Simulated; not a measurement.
System: Cd₂P₃I.

Input file:

```
crystal:
  lattice:
    - [2.9717449878, -2.1220082963, 0.2404150722]
    - [2.9717449878, 2.1220082963, 0.2404150722]
    - [0.5533168189, 0.0, 11.4662058449]
  atoms:
    - { symbol: Cd, position: [0.834908278, 0.834908278, 0.3370081511] }
    - { symbol: Cd, position: [0.2885439518, 0.2885439518, 0.8687168032] }
    - { symbol: P, position: [0.4280072818, 0.4280072818, 0.4457057991] }
    - { symbol: P, position: [0.5720985772, 0.5720985772, 1.0386886589] }
    - { symbol: P, position: [0.9220255101, 0.9220255101, 0.1069264809] }
    - { symbol: I, position: [-0.0455825989, -0.0455825989, 0.7076731068] }
kpoints:
  mp_grid: { grid: [8, 8, 4] }
  band_path:
    path:
      - [0.0, 0.0, 0.0]
      - [0.3787712181, -0.3787712181, 0.0]
      - [-0.3787712181, -0.6212287819, 0.0]
      - [-0.5, -0.5, 0.0]
      - [-0.5, -0.5, -0.5]
      - [-0.3701702545, -0.6298297455, -0.5]
      - [0.3701702545, -0.3701702545, -0.5]
      - [0.0, 0.0, -0.5]
      - [0.0, -0.5, -0.5]
    npoints: 1
hamiltonian:
  xc: r2scan
  dispersion: rvv10
scf:
  occupations: { method: fermi_dirac, width: 0.03 }
  n_extra_bands: 5
output:
  forces: true
  stress: true
  eigenvalues: true
  write_density: true
  write_potential: true
  elf: true
  volumetric_format: npy
```

Command:

```sh
dft run input.yaml --threads 2 --pin off --max-ram 20275MiB --backend cpu --events-out ev --progress --plain --runs-dir out
```

Below, planes, directions and counts refer to the conventional cell (a = 5.96 Å, b = 4.24 Å, c = 11.48 Å, α = 90.00°, β = 97.39°, γ = 90.00°).

Space group Cm; a structure from a database of computed crystals, not necessarily the ambient phase; started from the Hg2I3Br-8 prototype, which need not be the ambient phase.

Theory: DFT, r2SCAN+rVV10, plane waves, PAW.

What will maps of the valence pseudo-density and electron localisation function show?

Cd–P (2.58 Å): the density is about 0.37 e/Å³ at the midpoint; the ELF peaks at about 0.80 in the valence shell of P, 0.8 Å from its nucleus, and drops to about 0.20 between the two atoms.
Cd–I (2.89 Å): the density is about 0.31 e/Å³ at the midpoint; the ELF is about 0.45 at the midpoint and 0.15 at its lowest between the atoms.
Cd–P (2.63 Å): ρ is about 0.37 e/Å³ halfway; the ELF peaks at about 0.95 in the valence shell of P, 0.7 Å from its nucleus, and is about 0.40 at the midpoint.
Cd–P (2.74 Å): ρ at the midpoint is about 0.29 e/Å³; the ELF peaks at about 0.90 in the valence shell of P, 0.8 Å from its nucleus, and drops to about 0.15 between the two atoms.

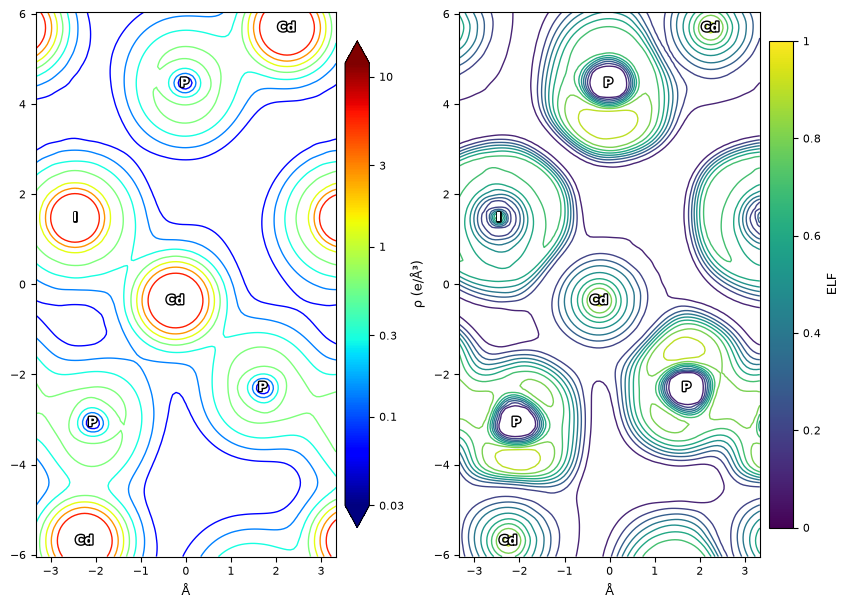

Computed valence pseudo-density and electron localisation function on the (010) plane of the conventional cell, in this order. 

The r2SCAN+rVV10 single point behind this (6 atoms in its input) took 55 s (wall time) on 2 threads of AMD EPYC 7R13 (Zen 3), with a peak memory of 1.2 GiB. The host was shared with other jobs. The program was a development build.
